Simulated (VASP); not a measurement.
Input of the run:

INCAR:
```
ENCUT = 500.000000
ENCUTGW = 150.000000
SIGMA = 0.010000
EDIFF = 1.00e-07
ALGO = EVGW0
GGA = PE
PREC = Accurate
PRECFOCK = Fast
ISMEAR = 0
ISTART = 1
NBANDS = 165
NELM = 120
NOMEGA = 64
NBANDSGW = 16
LASPH = .TRUE.
LCHARG = .FALSE.
LWAVE = .FALSE.
LREAL = .FALSE.
NELMGW = 3
ENCUTGWSOFT = 150
```

KPOINTS:
```
KPOINTS created by Atomic Simulation Environment
0
Gamma
6 6 6
0 0 0
```

POSCAR:
```
Mg S
 1.0000000000000000
     0.0000000000000000    2.7315938338999999    2.5332669928999998
     2.7315938338999999    0.0000000000000000    2.5332669928999998
     2.7315938338999999    2.7315938338999999    0.0000000000000000
 Mg  S
   1   1
Cartesian
  0.0000000000000000  0.0000000000000000  0.0000000000000000
  2.7315938338999999  2.7315938338999999  2.5332669928999998
```

Run as:
```bash
mpirun -np 1 vasp_std
```

System: MgS, space group I4/mmm (No. 139), 2 atoms in the cell, rocksalt type, epitaxial (xy) strain +5.0%.

VASP 6.6.1; G0W0 (first step of an eigenvalue-self-consistent GW0 run) on PBE, plane waves, PAW, 6×6×6 k mesh.

What do the quasiparticle corrections do to the gap?

The gap on the mesh goes from 2.37 eV in PBE to 3.84 eV, an opening of 1.48 eV before rounding. The valence top moves by −0.99 eV and the conduction bottom by +0.48 eV. A rigid shift nearly does: within 3 eV of the edges the corrections spread by only 0.19 eV among the filled and 0.25 eV among the empty levels.

These values hold for 157 empty bands and a screening cutoff of 150 eV on this mesh, not for the basis limit.

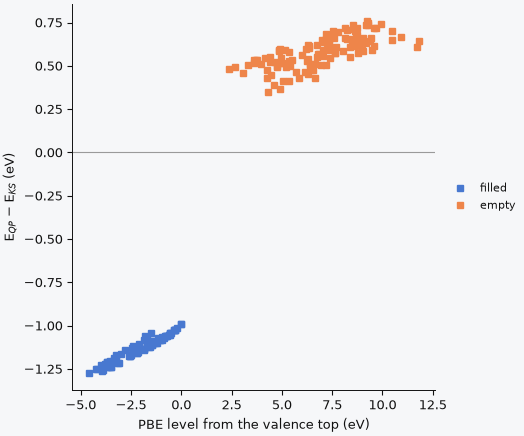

Quasiparticle corrections against the Kohn-Sham levels, at the k points for which they were computed.

The VASP run behind this (2 atoms in its input) needed 62 min (wall time) on one MPI rank of Intel Xeon Platinum 8488C. The host was shared with other jobs, which can slow a run.
